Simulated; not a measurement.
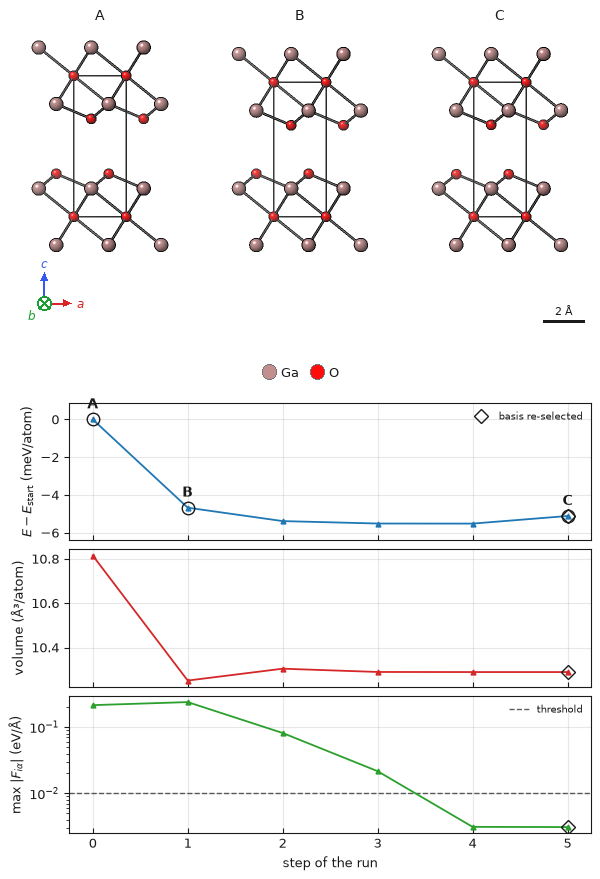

Frames of a relaxation of solid Ga2O3 (built on the A-type La2O3 type), marked on the history of the run. The picture is a ball-and-stick view of the cell of the calculation, seen along the b axis.

Computed with DFT, r2SCAN+rVV10, plane waves, PAW. (plane-wave cutoff 500 eV; k-point mesh 12 × 12 × 4; occupations fermi dirac; smearing width 0.03 eV; no spin polarisation; cell and atoms relaxed; force threshold 0.01 eV/Å; at most 120 steps)

Describe the path.

The largest moves relative to the cell, 0.075 Å, are those of O atoms. By element the largest moves are O 0.075 Å, Ga 0.060 Å. The volume changes by −4.9 %, with a = b 2.993 → 2.989 Å (−0.2 %), c 6.970 → 6.651 Å (−4.6 %). Some distances before and after: Ga–O 1.876 → 1.867 Å, Ga–O 2.221 → 2.217 Å. The space group stays P-3m1 (No. 164). The energy falls by 5.1 meV per atom in 4 accepted moves (5 points after the start). Largest force component: 0.21 eV/Å at the start, 0.0031 eV/Å at the end. The pressure goes from −2.88 to 0.01 GPa. The SCF was repeated once at an unchanged geometry on a basis and grid sized afresh for the cell, which shifted the energy by 0.4 meV per atom at most. Energy changes below include the shifts from bases selected anew. From step 0 to 1: O atoms move most (0.10 Å), volume −5.2 %, energy −4.7 meV per atom. From step 1 to 5: O atoms move most (0.02 Å), volume +0.4 %, energy −0.4 meV per atom.

The r2SCAN+rVV10 relaxation behind this (5 atoms in its input) took 33 s of wall time on 2 threads of AMD EPYC 7R13 (Zen 3), with a peak memory of 0.74 GiB. Command: `dft run input.yaml --threads 2 --pin off --max-ram 29491MiB --backend cpu --events-out ev --progress --plain --runs-dir out`. The host was shared, so the time is rough. The program was a development build.
